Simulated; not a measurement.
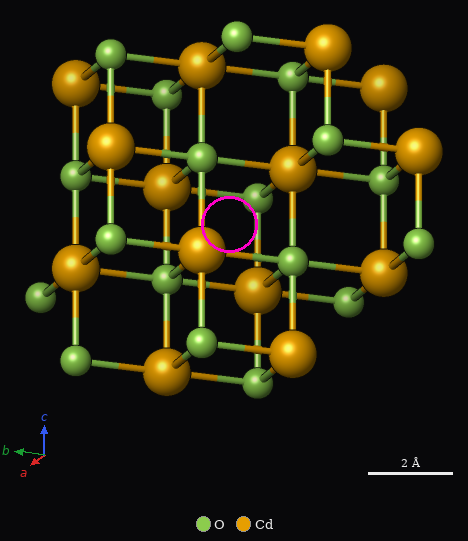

Perfect CdO. A ball-and-stick model of the atoms within 5.4 Å of one point, in a slice 5.0 Å thick across the line of sight, seen from a free direction.

All numbers below come from an electronic-structure code, DFT, PBEsol, PAW, plane waves. (plane-wave cutoff 420 eV; k-point mesh 1 × 1 × 1; mesh shifted by (0.25, 0.25, 0.25); collinear spin) Fermi-Dirac smearing of 0.01 eV. The axes drawn are those of the host's conventional cell.

An extra hydrogen atom is put between the host's atoms (an interstitial) at the ringed place, in charge state 0. The supercell has 64 sites, and the atoms are relaxed at the host's cell.

**Predict the relaxed surroundings of the defect.**

The H atom starts at a place that has, in the undisturbed host, about 4 O at 2.03 Å, 4 Cd at 2.03 Å around it and ends with 1 O at 0.99 Å. Of the host's atoms, a cadmium atom moves furthest from its site, by 0.21 Å. The H atom itself moves about 1.15 Å from where it was put, the exact value depending on how a shift of the host is counted. The cell ends without a net magnetic moment.

The relaxed defect, seen from the same direction:

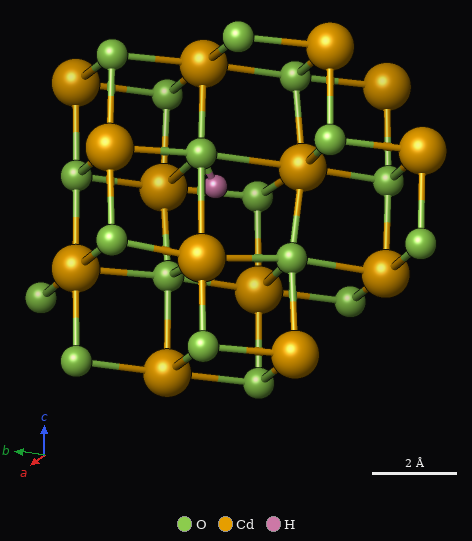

Time and hardware: the PBEsol relaxation behind this (65 atoms in its input) took 10 s (wall time) on one NVIDIA GB200 GPU, with 8 threads of Arm Neoverse V2. Launch command: `dft run in.yaml --threads 8 --pin off --max-ram 118750MiB --runs-dir r --events-out ev --progress --plain --backend cuda --devices 0, --max-vram 170GiB`. The machine was shared, so the time is rough. The program was a development build.
